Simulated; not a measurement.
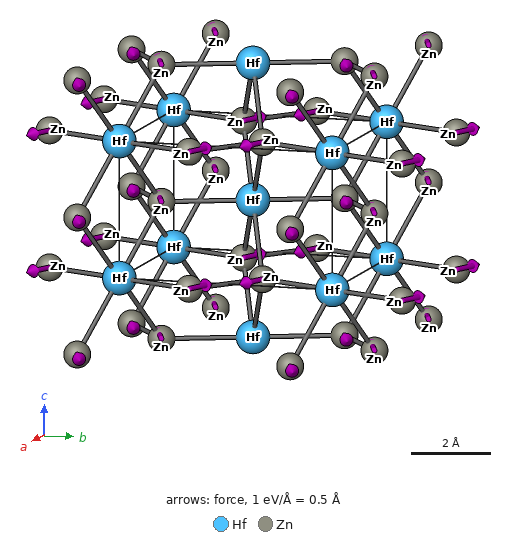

Starting geometry of crystalline HfZn2 (built on the marcasite_58 type) (coarse preliminary run) with the computed forces as purple arrows. The picture is a ball-and-stick view of the cell of the calculation, seen slightly off an axis.

Case: marcasite type (Pnnm, No. 58).

All numbers below come from DFT PBE, scalar-relativistic, plane waves, PAW. (plane-wave cutoff 420 eV; k-point mesh 4 × 4 × 6; occupations gaussian; smearing width 0.1 eV; no spin polarisation; cell and atoms relaxed; force threshold 0.04 eV/Å; at most 70 steps)

Q: What follows when this structure is relaxed?

A: It isn't relaxed: the largest force vector, on Zn atoms, is 1.93 eV/Å. The final displacements follow the starting forces only in part (cosine between the two patterns 0.74). The energy falls by 9.173 eV per cell of the calculation in 18 accepted moves (20 points after the start). Largest force component: 1.8 eV/Å at the start, 0.0064 eV/Å at the end. The pressure goes from 48.99 to −0.02 GPa. At 2 points the geometry stayed and the basis and grid were re-selected for the new cell (energy shift of 0.637 eV per cell of the calculation at most each time). The largest moves relative to the cell, 0.92 Å, are those of Zn atoms. Hf stays in place. Cell: a 4.655 → 4.291 Å (−7.8 %), b 5.681 → 8.266 Å (+45.5 %), c 3.547 → 2.974 Å (−16.1 %). Volume +12.5 %. Among the contacts that change: Hf–Zn 3.775 → 2.928 Å, Hf–Hf 3.547 → 2.974 Å, Hf–Zn 2.359 → 2.928 Å, Hf–Zn 2.345 → 2.807 Å. New near contacts form: Hf–Zn (3.77 → 2.93 Å). Among the angles between lasting bonds that change: Hf–Zn–Zn 103.0° → 180.0°, Hf–Zn–Zn 107.6° → 63.1°, Hf–Zn–Hf 97.5° → 61.0°. The space group (tolerance 0.01 Å) goes from Pnnm (No. 58) to Immm (No. 71).

Time and hardware: the PBE cell relaxation behind this (6 atoms in its input) needed 5 min (wall time) on one thread of Intel Xeon 6975P-C (Granite Rapids), with a peak memory of 0.53 GiB. Command: `dft run input.yaml --threads 1 --pin off --max-ram 2560MiB --backend cpu --events-out ev --progress --plain --runs-dir out`. The host was shared, and the program was a development build.
